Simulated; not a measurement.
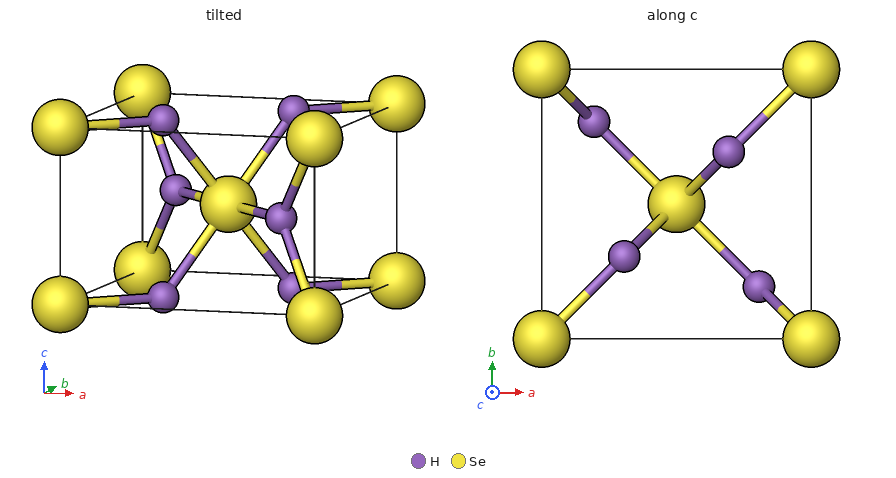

We look at a ball-and-stick model of the crystal slightly off an axis and along the c axis. Lines trace the edges of the conventional unit cell. Cell: a = 4.93 Å, b = 4.93 Å, c = 3.30 Å, α = 90.00°, β = 90.00°, γ = 90.00°.

The picture shows a generated cell, made by putting these elements into a known structure type (the compound may or may not exist in this form); the geometry isn't optimised. It went into a calculation with the program.

Caption:

Answer. The stoichiometry is H₂Se. The space group is P4_2/mnm (No. 136); the lattice is primitive tetragonal. With Z = 2, the cell contains 4 H, 2 Se. Each H has three Se at about 2.1 Å. Each Se has six H in a distorted octahedral arrangement at about 2.1 Å. The bonds build a three-dimensional framework.

Computational set-up: unnamed code, DFT, PAW plane waves, r2SCAN, spin-orbit, wavefunction cutoff 500 eV, k-grid 5×5×8, Fermi-Dirac smearing of 0.023 eV, no moments seeded, so the run stays non-magnetic, spinor wavefunctions.

What is the electronic character?

Answer. No gap: in this calculation bands cross the Fermi level.

How charged are the atoms, by the Bader scheme?

Answer. H +0.06 e; Se -0.12 e.

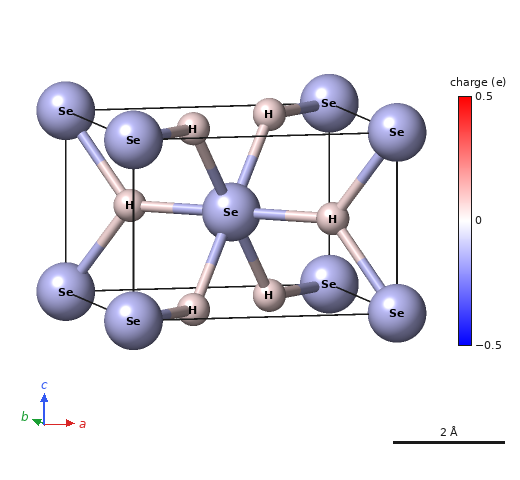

The atoms coloured by those charges. The run's cell of 6 atoms is drawn.

Has the structure come to rest?

Answer. No. The largest force is 0.07 eV/Å, on H. The pressure is -10.4 GPa, so the cell would contract.

Time and hardware: the run behind this (6 atoms in its input) took 53 s (wall time) on 2 threads (processor not recorded). The program was a development build.
